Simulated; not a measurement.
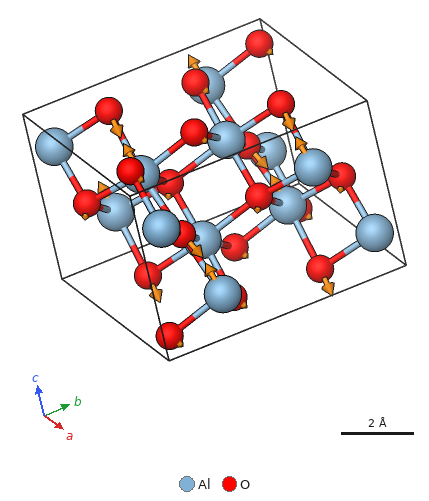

The lowest optical mode of crystalline Al2O3 (a generated structure), space group C2/c (No. 15), at the zone centre. The orange arrows are the displacements of the atoms (eigenvector over the root of the mass), of arbitrary overall length and sign. Style: ball-and-stick. Shown: the conventional cell (2 times the calculation's cell), from a free direction. Lengths and directions refer to the drawn axes.

These are results of DFT PBE, scalar-relativistic, plane waves, PAW, not measurements. Set-up: plane-wave cutoff 420 eV; k-point mesh 6 × 6 × 6; occupations fixed; no spin polarisation.

Frequencies are those without the non-analytic (LO–TO) term.

### Is the structure stable against all modes at this point?

Yes: this softest mode has a real frequency, and so have all others here. That speaks for this wave vector alone: the rest of the zone isn't judged here. This is the B_u mode at 123 cm⁻¹, the lowest optical level, infrared-active by symmetry. The kinetic energy is shared as Al 58 %, O 42 %. Its infrared intensity is 39 (D/Å)²/amu.

Cost: the PBE phonon run behind this took 14 min of wall time on 4 threads of Arm Neoverse V2, with a peak memory of 1.6 GiB. Command: `dft run input.yaml --threads 4 --pin off --max-ram 8192MiB --backend cpu --events-out ev --progress --plain --runs-dir out`. The host was shared with other jobs. The program was a development build.
